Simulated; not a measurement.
**GeSe: density, localisation and related maps**

Input file:

```
crystal:
  lattice:
    - [4.7862048005, 0.0, 0.0]
    - [-2.3931024002, 4.1449749449, 0.0]
    - [0.0, 0.0, 5.8802872153]
  atoms:
    - { symbol: Ge, position: [0.3333333333, 0.6666666667, -0.0340609826] }
    - { symbol: Ge, position: [0.6666666667, 0.3333333333, 0.4659390174] }
    - { symbol: Se, position: [0.3333333333, 0.6666666667, 0.4090609826] }
    - { symbol: Se, position: [0.6666666667, 0.3333333333, 0.9090609826] }
kpoints:
  mp_grid: { grid: [6, 6, 4] }
hamiltonian:
  xc: pbesol
scf:
  occupations: { method: fermi_dirac, width: 0.02 }
relax:
  f_tol: 0.005
  cell: {}
output:
  write_density: true
  write_potential: true
  elf: true
  volumetric_format: npy
```

Command:

```sh
dft run input.yaml --threads 2 --pin off --max-ram 2211MiB --backend cpu --events-out ev --progress --plain --runs-dir out
```

Below, planes, directions and counts refer to the conventional cell (a = 4.70 Å, b = 4.70 Å, c = 5.70 Å, α = 90.00°, β = 90.00°, γ = 120.00°).

The fields are those of the run's last geometry, not of the input's.

Space group P6₃mc; started from the wurtzite prototype, which need not be the ambient phase.

The calculation used DFT, PBEsol, plane waves, PAW.

In a PAW calculation such maps are meaningful between the atoms, not at the nuclei.

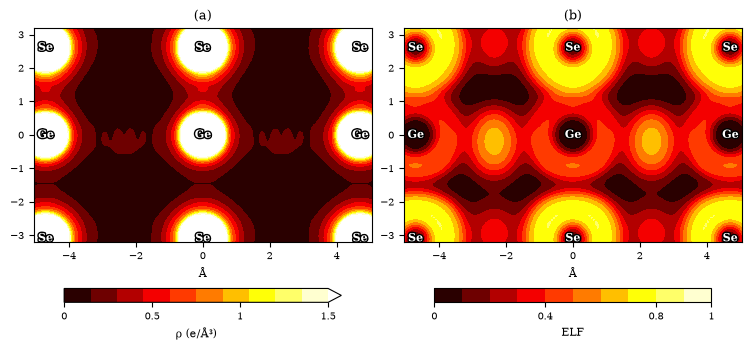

Figure 1. (a) valence charge density (pseudo); (b) ELF on the (010) plane of the conventional cell.

**Read the bonding off the picture.**

- Atoms in the plane: Ge and Se.
- Ge–Se (2.61 Å): ρ is about 0.46 e/Å³ halfway, with its minimum of 0.33 e/Å³ about 1.1 Å from Ge; the ELF is about 0.65 at the midpoint.
- Between the atoms the lowest density in this plane is 0.03 e/Å³.

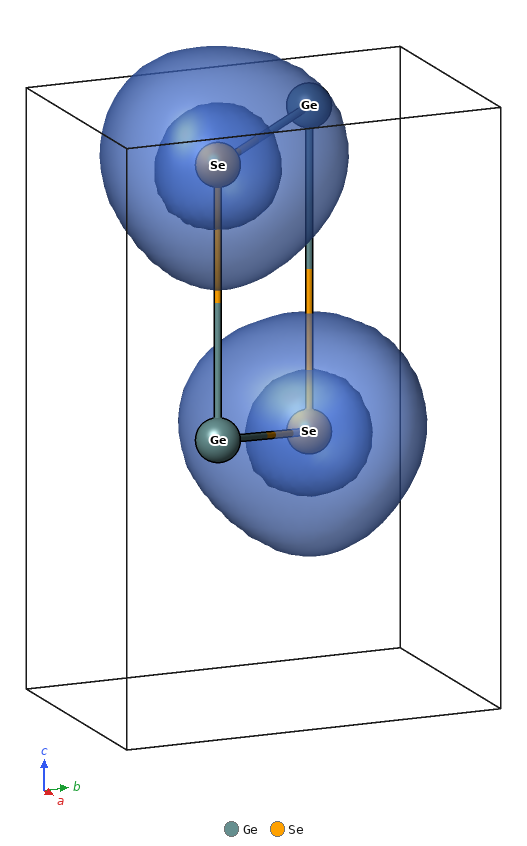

Figure 2. Isosurface of the ELF at 0.7 (blue), seen slightly off an axis. Core shells and regions of very low density are left out. Sticks mark near contacts.

**Identify the bonds, lone pairs and shells in this picture.**

The ELF exceeds this value in two regions wrapped around Se (the valence shell of each), counted in one cell of 4 atoms. Regions shared between cells count once. Along the contacts the grid gives the following. Ge–Se (2.73 Å): the ELF is about 0.50 at the midpoint.

**Does the calculation give a band gap?**

It is gapped, with a Kohn–Sham gap of 0.59 eV on the k-point mesh, an upper bound to the gap of this method.

Timing: the PBEsol relaxation behind this (4 atoms in its input) took 31 s (wall time) on 2 threads of Arm Neoverse V1, with a peak memory of 0.35 GiB. The host was shared, so the time is rough. The program was a development build.
